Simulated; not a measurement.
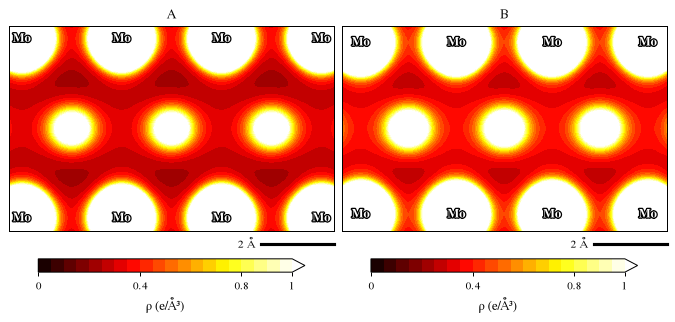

Mo. The valence pseudo-density of two cells that differ in size, on the (100) plane of each (indices in the axes of the calculation cell), at one length scale and on one colour scale: A has 16.0 Å³ an atom and B 14.1.

These are results of DFT, r2SCAN, plane waves (500 eV) with PAW, scalar-relativistic, not measurements.

Core electrons are frozen (PAW), and the valence fields are smoothed inside the atomic spheres.

The larger cell:

```xyz
2
Lattice="2.7384 0.0000 0.0000 -1.3692 2.3716 0.0000 0.0000 0.0000 4.9191" Properties=species:S:1:pos:R:3 pbc="T T T"
Mo    0.0000    1.5810    1.2298
Mo    1.3692    0.7905    3.6893
```

The smaller cell: a = 2.624 Å, b = 2.624 Å, c = 4.714 Å, α = 90.00°, β = 90.00°, γ = 120.00°.

Q: What does the compression do to the bonding and the properties?

A: From the larger cell to the smaller, the shortest Mo–Mo contact goes from 2.74 to 2.62 Å, and the density at its midpoint from 0.38 to 0.45 e/Å³.

Of two timed runs behind this (inputs of 2 atoms), the shorter took 11 s of wall time and the longer 21 s, on one thread of Intel Xeon Platinum 8259CL (Skylake/Cascade Lake). Of these: r2SCAN equation of state, 11 s. The hosts were shared, and the program was a development build.
